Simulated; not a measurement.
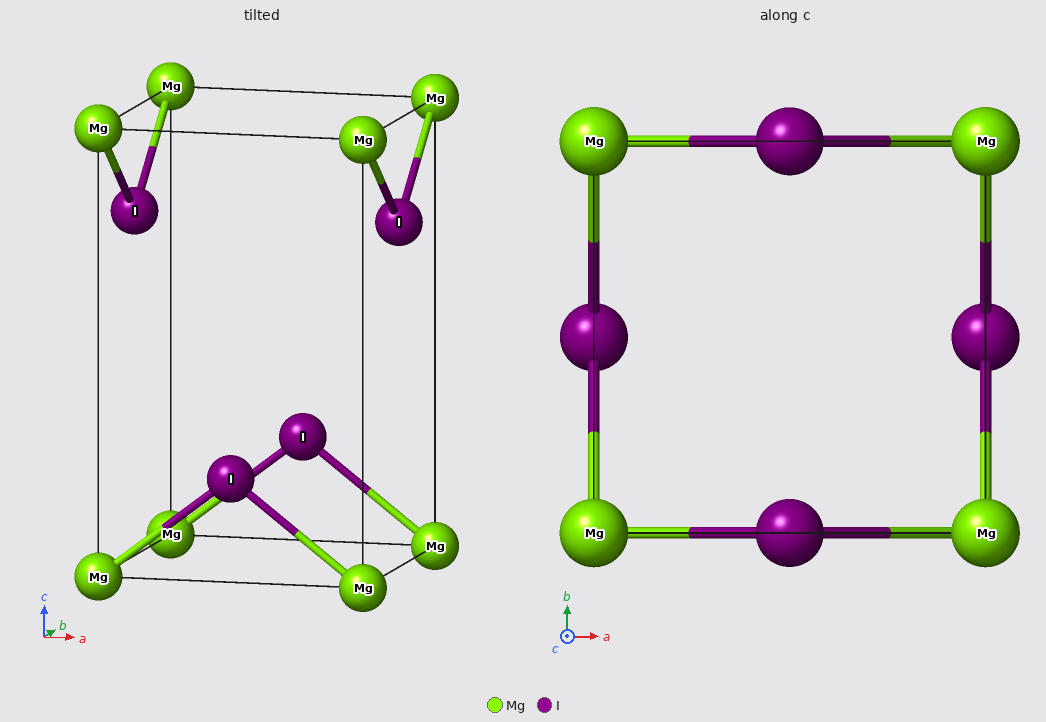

Ball-and-stick model, viewed slightly off an axis and along the c axis. The frame is the conventional unit cell; atoms at its boundary are shown with their periodic copies. Cell: a = 4.40 Å, b = 4.40 Å, c = 7.29 Å, α = 90.00°, β = 90.00°, γ = 90.00°.

Origin of the cell: a structure type filled with these elements by a generator (whether the compound takes this form wasn't checked). Earlier steps of the study may have refined or changed the cell and positions. The program was used for an electronic-structure calculation on it.

Summary of the structure:

Its composition is MgI2. The symmetry is that of P-4m2 (No. 115), on a primitive tetragonal lattice. Cell content: 1 Mg, 2 I, that is 1 formula unit. About every Mg there are four I in a tetrahedral arrangement at about 2.8 Å. Each I atom has two Mg in a bent arrangement at about 2.8 Å around it. The contacts within bonding distance build MgI2 layers parallel to (001).

Method used: DFT r2SCAN, scalar-relativistic, plane waves, PAW. It ran with plane-wave cutoff 500 eV, a 6×6×4 grid in reciprocal space, Gaussian smearing of 0.02 eV, no spin polarisation.

Predict the gap.

An insulator at this level, with a gap of 3.93 eV, indirect.

What does a Bader analysis give?

Mg +1.65 e; I -0.83 e.

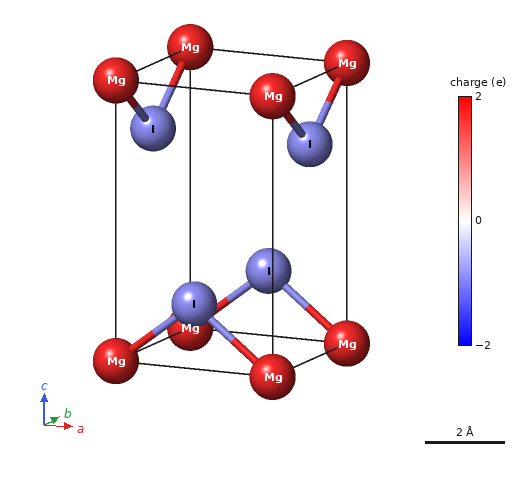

The atoms coloured by those charges. The run's cell of 3 atoms is drawn.

Has the structure come to rest?

No. The largest force is 0.07 eV/Å, on I. The pressure is -0.5 GPa, so the cell would contract.

The r2SCAN single point behind this (3 atoms in its input) needed 1.8 min of wall time on one thread of Arm Neoverse V1, with a peak memory of 0.78 GiB. Launch command: `dft run input.yaml --threads 1 --pin off --max-ram 2048MiB --backend cpu --events-out ev --progress --plain --runs-dir out`. The host was shared, so the time is rough. The program was a development build.
